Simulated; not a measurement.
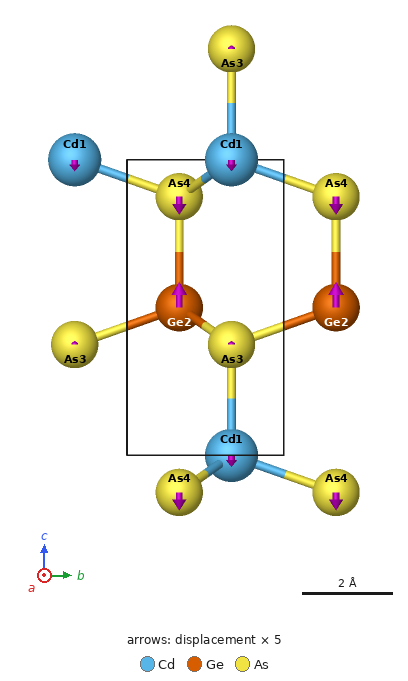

This is a relaxation of solid CdGeAs2 (a generated structure, set up in P3m1). The starting structure is drawn; purple arrows show the displacements (the part carried along by the change of the cell is left out), magnified 5 times.

The picture is a ball-and-stick view of the cell of the calculation, seen along the a axis.

Theory: DFT, PBEsol, plane waves, PAW.

Input file:
```yaml
crystal:
  lattice:
    - [4.0503129394, 0.0, 0.0]
    - [-2.0251564697, 3.5076738988, 0.0]
    - [0.0, 0.0, 6.61416103]
  atoms:
    - { symbol: Cd, position: [0.3333333333, 0.6666666667, 0.0] }
    - { symbol: Ge, position: [0.6666666667, 0.3333333333, 0.5] }
    - { symbol: As, position: [0.3333333333, 0.6666666667, 0.375] }
    - { symbol: As, position: [0.6666666667, 0.3333333333, 0.875] }
kpoints:
  mp_grid: { grid: [6, 6, 4] }
hamiltonian:
  xc: pbesol
scf:
  occupations: { method: fermi_dirac, width: 0.03 }
relax:
  f_tol: 0.01
  cell: {}
  max_steps: 120
```

Run as
```bash
dft run input.yaml --threads 2 --pin off --max-ram 29491MiB --backend cpu --events-out ev --progress --plain --runs-dir out
```

Which element moves most?

Answer. Germanium: up to 0.12 Å, against 0.08 Å for arsenic.

What did the optimiser do to the structure, and how much energy did it gain?

Answer. The energy falls by 62.3 meV per atom in 4 accepted moves (5 points after the start). Largest force component: 1.3 eV/Å at the start, 0.0038 eV/Å at the end. Pressure: 5.34 GPa at the start and 0.00 GPa at the end. At 1 point the geometry stayed and the basis and grid were re-selected for the new cell (energy shift of 0.3 meV per atom at most each time). Ge2 moves most relative to the cell: 0.12 Å along +c. Largest moves by element: Ge 0.12 Å, As 0.08 Å, Cd 0.05 Å. The drawn cell changes as follows: a = b 4.050 → 4.126 Å (+1.9 %), c 6.614 → 6.897 Å (+4.3 %); the volume changes by +8.2 %. Among the contacts that change: Cd1–As3 2.480 → 2.655 Å, Ge2–As4 2.480 → 2.389 Å, Ge2–As3 2.480 → 2.569 Å, Cd1–As4 2.480 → 2.543 Å. Among the angles between lasting bonds that change: Ge2–As3–Ge2 109.5° → 106.9°, As3–Ge2–As3 109.5° → 106.9°, As3–Ge2–As4 109.5° → 112.0°. The space group stays P3m1 (No. 156).

Timing: the PBEsol relaxation behind this (4 atoms in its input) needed 14 s of wall time on 2 threads of AMD EPYC 7R13 (Zen 3), with a peak memory of 0.56 GiB. The host was shared, so the time is rough. The program was a development build.
